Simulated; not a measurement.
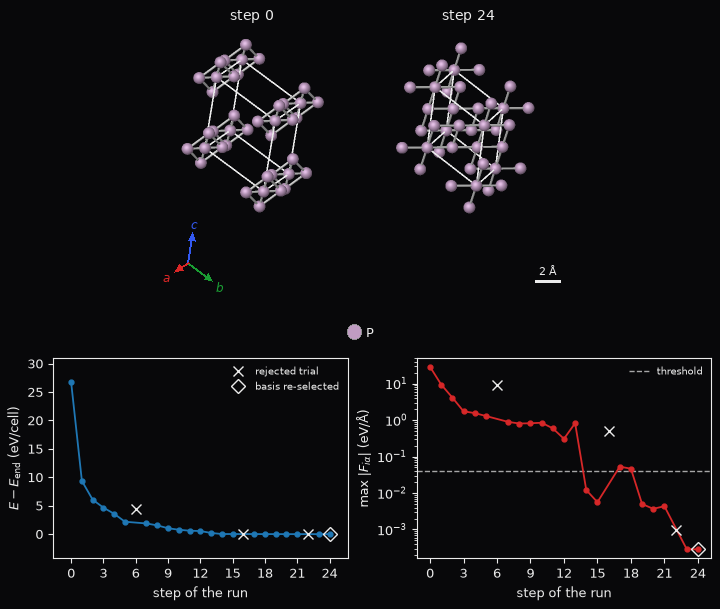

First and last geometry of a relaxation of crystalline P (built on the random type) (coarse preliminary run), with the history of the run. A ball-and-stick model of the cell of the calculation, seen slightly off an axis.

Case: random cell with space group I4/m (No. 87).

The calculation used DFT PBE, scalar-relativistic, plane waves, PAW.

Input file:
```yaml
crystal:
  lattice:
    - [-3.1648641716, 3.1648641716, 4.1306163246]
    - [3.1648641716, -3.1648641716, 4.1306163246]
    - [3.1648641716, 3.1648641716, -4.1306163246]
  atoms:
    - { symbol: P, position: [0.22739, 0.10102, 0.32841] }
    - { symbol: P, position: [0.89898, 0.22739, 0.12637] }
    - { symbol: P, position: [0.10102, 0.77261, 0.87363] }
    - { symbol: P, position: [0.77261, 0.89898, 0.67159] }
    - { symbol: P, position: [0.0, 0.0, 0.0] }
basis:
  ecutwfc: 420
kpoints:
  mp_grid: { grid: [4, 4, 4] }
hamiltonian:
  xc: pbe
scf:
  occupations: { method: gaussian, width: 0.1 }
  lower_state_search: "off"
output:
  forces: true
  stress: true
  eigenvalues: true
relax:
  adjacent_minimum: "off"
  f_tol: 0.04
  max_steps: 70
  cell: { stress_tol: 0.4 }
```

What do the curves and the structures tell?

It converged. The energy falls by 26.759 eV per cell of the calculation in 20 accepted moves (24 points after the start). The largest force component goes from 29 to 0.00029 eV/Å. The pressure goes from 62.06 to −0.04 GPa. The line search rejected the trial steps at points 6, 16, 22 of the run, counted from 0. At 1 point the geometry stayed and the basis and grid were re-selected for the new cell (energy shift of 2.0 meV per cell of the calculation at most each time). The largest moves relative to the cell, 1.02 Å, are those of P1, P2, P3 and P4. P4 goes along [−2 −1 −3]. The drawn cell changes as follows: a = b = c 6.091 → 5.213 Å (−14.4 %), α 117.4° → 120.9°, β 117.4° → 120.9°, γ 94.6° → 88.5°; the volume changes by −40.3 %. Among the contacts that change: P1–P2 4.326 → 2.300 Å, P1–P4 3.680 → 2.301 Å, P1–P2 (another image) 2.227 → 3.253 Å, P1–P5 1.575 → 2.300 Å. The space group (tolerance 0.01 Å) goes from I4/m (No. 87) to I4/mmm (No. 139). The run took about 40 core-seconds on a shared host.
